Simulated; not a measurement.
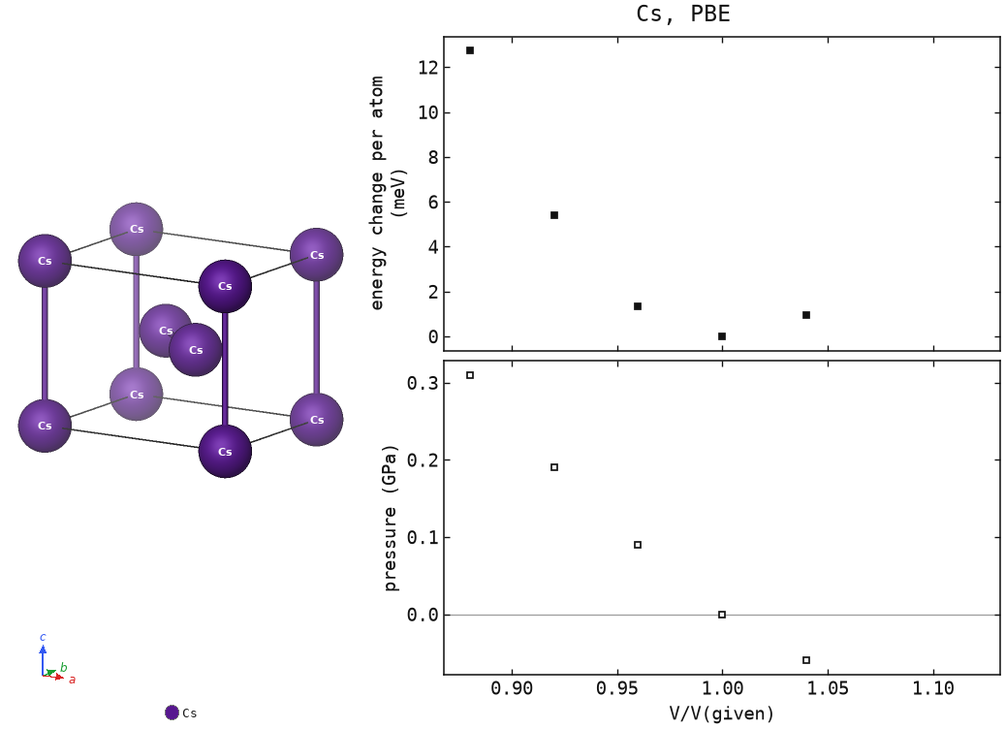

Plotted: energy change per atom and pressure against V/V(given) for Cs, space group P6/mmm (No. 191). The conventional cell is drawn beside the plot.

Cell as given: a = 8.783 Å, b = 8.783 Å, c = 5.277 Å, α = 90.00°, β = 90.00°, γ = 120.00°; 3 atoms.

How it was computed, with an electronic-structure code: plane-wave DFT, scalar-relativistic PAW made under PBE with cores redone for the functional, no dispersion; the given relaxed cell is scaled uniformly, energy at zero smearing counts from the unscaled cell, pressure at the given Fermi-Dirac smearing is positive in compression. Level: PBE, no spin polarisation.

```csv
setting,value
wave cutoff,420 eV
smearing width,0.1 eV
k mesh,6×6×8
```

V(given) is 117.52 Å³/atom.

The points at V/V(given) 1.08 and 1.12 are left out of the plot. What values does the calculation give there?

| V/V(given) | energy change per atom (meV) | pressure (GPa) |
| --- | --- | --- |
| 1.08 | 3.76 | −0.12 |
| 1.12 | 8.18 | −0.17 |

Run times: 7 timed runs behind this (PBE equation of state; inputs of 3 atoms) took 18 to 28 s of wall time each (median 22 s), on one thread (processor not recorded). The program was a development build.
